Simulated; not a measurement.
ZrCdF$_{6}$

Input file:

```
crystal:
  lattice:
    - [0.0, 4.2769167, 4.2769167]
    - [4.2769167, 0.0, 4.2769167]
    - [4.2769167, 4.2769167, 0.0]
  atoms:
    - { symbol: Zr, position: [0.5, 0.5, 0.5] }
    - { symbol: Cd, position: [0.0, 0.0, 0.0] }
    - { symbol: F, position: [0.73666, 0.26334, 0.26334] }
    - { symbol: F, position: [0.26334, 0.73666, 0.73666] }
    - { symbol: F, position: [0.26334, 0.73666, 0.26334] }
    - { symbol: F, position: [0.73666, 0.26334, 0.73666] }
    - { symbol: F, position: [0.26334, 0.26334, 0.73666] }
    - { symbol: F, position: [0.73666, 0.73666, 0.26334] }
basis:
  ecutwfc: 420
kpoints:
  mp_grid: { grid: [6, 6, 6] }
hamiltonian:
  xc: pbe
scf:
  occupations: { method: fixed }
output:
  forces: true
  stress: true
  eigenvalues: true
  write_density: true
  write_potential: true
  elf: true
  volumetric_format: npy
relax:
  adjacent_minimum: "off"
  f_tol: 0.001
  max_steps: 60
  cell: { stress_tol: 0.01 }
```

Command:

```sh
dft run input.yaml --threads 4 --pin off --max-ram 8192MiB --backend cpu --events-out ev --progress --plain --runs-dir out
```

Below, planes, directions and counts refer to the conventional cell (a = 8.55 Å, b = 8.55 Å, c = 8.55 Å, α = 90.00°, β = 90.00°, γ = 90.00°).

Space group Fm-3m; a structure generated by program, which may or may not match a known phase.

Computed with DFT PBE, scalar-relativistic, plane waves, PAW.

### What can the converged valence pseudo-density and electron localisation function tell about the bonding?

Zr–F (2.02 Å): ρ at the midpoint is about 0.73 e/Å³; the ELF peaks at about 0.80 in the valence shell of F, 0.6 Å from its nucleus, and drops to about 0.20 between the two atoms (no localised pair shows between them).
Cd–F (2.25 Å): ρ is about 0.38 e/Å³ halfway; the ELF is about 0.10 at the midpoint: no shared electron pair shows on this line.

### Does the calculation make it a metal, or give it a gap?

It is gapped, with a Kohn–Sham gap of 6.0 eV on the k-point mesh, an upper bound to the gap of this method.

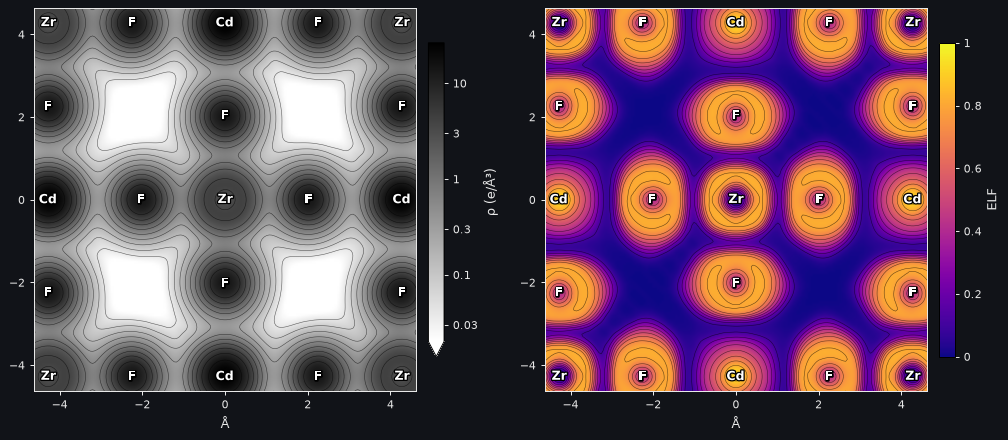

Computed valence pseudo-density and electron localisation function on the (001) plane of the conventional cell, in this order. 

Timing: the PBE cell relaxation behind this (8 atoms in its input) took 5.5 s (wall time) on 4 threads of Arm Neoverse V1, with a peak memory of 0.57 GiB. The host was shared, and the program was a development build.
